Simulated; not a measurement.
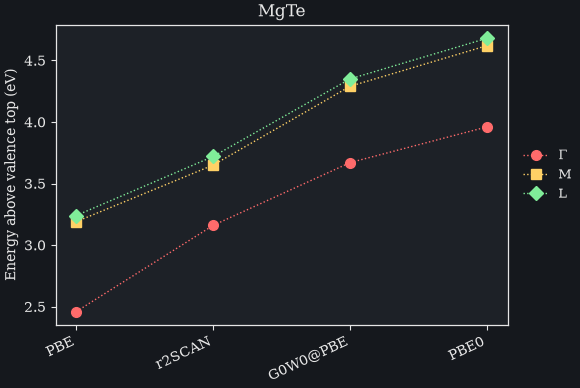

Lowest conduction level at each named k point, counted from the valence-band top at Γ, by several methods on one cell of wurtzite MgTe, space group P6_3mc, 4 atoms in the cell, relaxed with r2SCAN; a = 4.578 Å, c = 7.455 Å (hexagonal axes). All runs are without spin-orbit coupling and carry no moments.

| method | program | Γ (eV) | M (eV) | L (eV) |
| --- | --- | --- | --- | --- |
| PBE | unnamed code | 2.46 | 3.19 | 3.24 |
| r2SCAN | unnamed code | 3.16 | 3.65 | 3.72 |
| G0W0@PBE | unnamed code | 3.67 | 4.29 | 4.35 |
| PBE0 | unnamed code | 3.96 | 4.62 | 4.68 |

### Estimate the G0W0@PBE0 values. It was run as: PBE0, built-in PAW set, 6×6×2 k mesh, 420 eV cutoff, fixed occupations, G0W0 with empty bands 741, screening cutoff 180 eV and frequency treatment contour deformation.

It starts from PBE0, whose row gives 3.96 eV at Γ. G0W0@PBE0 gives 4.33 eV at Γ, 4.96 eV at M and 5.01 eV at L, which is +0.37 eV from PBE0 at Γ.

### Does G0W0@PBE0 shift these levels rigidly from PBE0?

The shifts are +0.37 eV at Γ, +0.34 eV at M and +0.33 eV at L, and at points that aren't plotted +0.39 eV (A), +0.28 eV (K) and +0.39 eV (H): over the named points that both runs hold, a spread of 0.11 eV on a mean of 0.35 eV, so one shift describes them only roughly.

### How do the methods rank at Γ?

From low to high: PBE 2.46, r2SCAN 3.16, G0W0@PBE 3.67, PBE0 3.96, G0W0@PBE0 4.33 eV.

Settings. PBE: built-in PAW set, 6×6×4 k mesh, 420 eV cutoff, Fermi-Dirac smearing of 0.02 eV. r2SCAN: built-in PAW set, 6×6×4 k mesh, 500 eV cutoff, fixed occupations. G0W0@PBE: PBE, built-in PAW set, 6×6×2 k mesh, 420 eV cutoff, fixed occupations, G0W0 with empty bands 403, screening cutoff 120 eV and frequency treatment contour deformation. PBE0: built-in PAW set, 6×6×2 k mesh, 420 eV cutoff, fixed occupations.

These are five of the 8 methods that were run on this cell. Spin-orbit coupling is left out, which matters for Te. r2SCAN, PBE0 and G0W0@PBE0: the PAW data sets were made with another functional. LDA, GGA and most meta-GGA functionals understate gaps. PBE0 and G0W0@PBE0: the k mesh is coarse, so the values aren't converged, least of all with exact exchange. G0W0@PBE: the k mesh is coarse, so the values aren't converged. The GW runs differ in bands or cutoffs. The GW values are at finite bands, cutoffs and mesh, short of the basis limit.

Time and hardware: 5 timed runs behind this (inputs of 4 atoms) took 13 s to 18 min of wall time each (median 96 s), on 2 threads of AMD EPYC 7R13 (Zen 3) or Arm Neoverse V1, plus one NVIDIA H100 GPU for one of the runs. For example: r2SCAN single point, 13 s on 2 threads; PBE band structure, 15 s on 2 threads; PBE0 single point, 2.6 min on 2 threads. Launch command of the longest: `dft run input.yaml --threads 2 --pin off --max-ram 2211MiB --backend cpu --events-out ev --progress --plain --runs-dir out`. This isn't a like-for-like benchmark. The hosts were shared with other jobs. The program was a development build.
